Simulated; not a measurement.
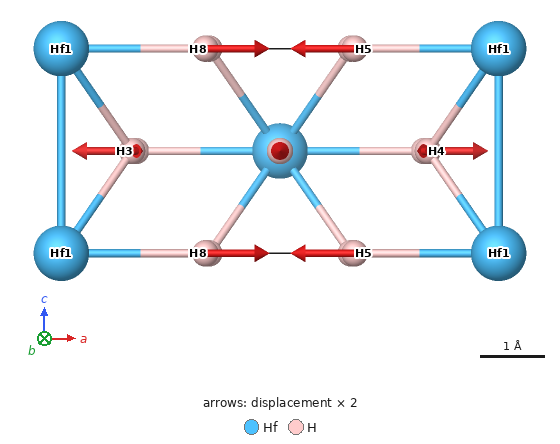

This is a relaxation of a crystal of HfH8 (a generated structure, set up in I4/mmm) (coarse preliminary run). The starting structure is drawn; red arrows show the displacements (the part carried along by the change of the cell is left out), 2 times their true length.

The picture is a ball-and-stick view of the conventional cell (2 times the calculation's cell), seen along the b axis. Lengths and directions refer to the drawn axes.

Method: DFT PBE, scalar-relativistic, plane waves, PAW.

The input:
```yaml
crystal:
  lattice:
    - [-3.46721607, 3.46721607, 1.62259986]
    - [3.46721607, -3.46721607, 1.62259986]
    - [3.46721607, 3.46721607, -1.62259986]
  atoms:
    - { symbol: Hf, position: [0.0, 0.0, 0.0] }
    - { symbol: H, position: [0.33815244, 0.33815244, 0.67630488] }
    - { symbol: H, position: [0.66184756, 0.66184756, 0.32369512] }
    - { symbol: H, position: [0.66184756, 0.33815244, 0.0] }
    - { symbol: H, position: [0.0, 0.67072177, 0.67072177] }
    - { symbol: H, position: [0.32927823, 0.0, 0.32927823] }
    - { symbol: H, position: [0.67072177, 0.0, 0.67072177] }
    - { symbol: H, position: [0.0, 0.32927823, 0.32927823] }
    - { symbol: H, position: [0.33815244, 0.66184756, 0.0] }
basis:
  ecutwfc: 420
kpoints:
  mp_grid: { grid: [6, 6, 6] }
hamiltonian:
  xc: pbe
scf:
  occupations: { method: gaussian, width: 0.1 }
  lower_state_search: "off"
output:
  forces: true
  stress: true
  eigenvalues: true
relax:
  adjacent_minimum: "off"
  f_tol: 0.04
  max_steps: 70
  cell: { stress_tol: 0.4 }
```

Command:
```bash
dft run input.yaml --threads 1 --pin off --max-ram 2560MiB --backend cpu --events-out ev --progress --plain --runs-dir out
```

> Which element moves most?

Hydrogen: up to 0.51 Å, against 0.00 Å for hafnium.

> Describe the change and its energy.

The energy falls by 484 meV per atom in 15 accepted moves (18 points after the start). Largest force component: 0.83 eV/Å at the start, 0.015 eV/Å at the end. The pressure goes from −17.10 to 0.00 GPa. The line search rejected the trial step at point 11 of the run, counted from 0. The SCF was repeated twice at an unchanged geometry on a basis and grid sized afresh for the cell, which shifted the energy by 1.3 meV per atom at most. The largest moves relative to the cell, 0.51 Å, are those of H5, H6, H7 and H8. H5 goes along −a. Hf stays in place. Cell: a = b 6.934 → 5.318 Å (−23.3 %), c 3.245 → 3.468 Å (+6.9 %). Volume −37.2 %. Near-neighbour distances that change, for instance: H5–H8 2.368 → 0.793 Å, Hf1–H2 3.316 → 2.422 Å, Hf1–Hf1 3.245 → 3.468 Å, Hf1–H2 (another image) 2.270 → 2.190 Å. New near contacts form, among them: Hf1–H2 (3.32 → 2.42 Å), Hf1–H3 (3.32 → 2.42 Å), Hf1–H4 (3.32 → 2.42 Å), Hf1–H9 (3.32 → 2.42 Å). Bond angles that change, for instance: Hf1–H4–Hf1 91.3° → 104.7°. The space group stays I4/mmm (No. 139). The run took 2.4 min on 1 thread of Arm Neoverse N1, on a shared host, peak memory 0.38 GiB.
